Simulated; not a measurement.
Input

```
crystal:
  lattice:
    - [3.52876128, 0.0, 0.0]
    - [-1.76438064, 3.05599692, 0.0]
    - [0.0, 0.0, 3.44389618]
  atoms:
    - { symbol: Pt, position: [0.0, 0.0, 0.0] }
    - { symbol: S, position: [0.6666666667, 0.3333333333, 0.5] }
hamiltonian:
  xc: { exchange: pbe, correlation: pbe, exx: { coeff: 0.05, omega: 0.2 } }
  pseudopotentials: { kind: paw }
kpoints:
  mp_grid: { grid: [5, 5, 4] }
scf:
  occupations: { method: fermi_dirac, width: 0.05 }
output:
  forces: true
  stress: true
  eigenvalues: true
  write_density: true
  write_potential: true
  elf: true
  volumetric_format: npy
```

Below, planes, directions and counts refer to the conventional cell (a = 3.53 Å, b = 3.53 Å, c = 3.44 Å, α = 90.00°, β = 90.00°, γ = 120.00°).

Space group P-6m2; a generated structure, not necessarily the stable one; built by placing these elements on a known structure type; computed pressure about −13 GPa in this cell.

The calculation used Kohn-Sham DFT of a periodic cell, HSE06 form with a typed share of exact exchange, built-in PAW.

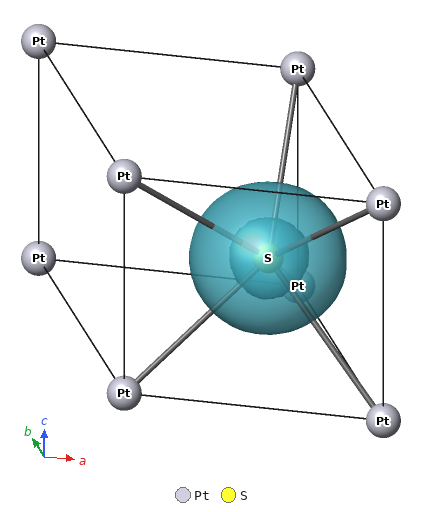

PtS. Isosurface of the ELF at 0.7 (cyan), seen at an oblique angle. Only the valence region is drawn (cores and ρ < 0.01 e/Å³ removed). Sticks mark near contacts.

Core electrons are frozen (PAW), and the valence fields are smoothed inside the atomic spheres.

Identify the bonds, lone pairs and shells in this picture.

The ELF exceeds this value in one region wrapped around S (its valence shell), counted in one cell of 2 atoms. Any copies at cell faces, edges or corners count once. Along the contacts the grid gives the following. Pt–S (2.67 Å): the ELF peaks at about 0.85 in the valence shell of S, 0.8 Å from its nucleus, and drops to about 0.25 between the two atoms.

Metal or insulator at this level of theory?

It has no gap at the Fermi level in this calculation; for some compounds with open d or f shells that is a failure of the functional, or of the magnetic order tried, and not a property.

A run of the calculation behind this (2 atoms in its input) needed 16 s of wall time on 2 threads of Intel Xeon Platinum 8375C (Ice Lake), with a peak memory of 0.79 GiB. Launch command: `dft run input.yaml --threads 2 --pin off --max-ram 5632MiB --backend cpu --events-out ev --progress --plain --runs-dir out`. The host was shared, and the program was a development build.
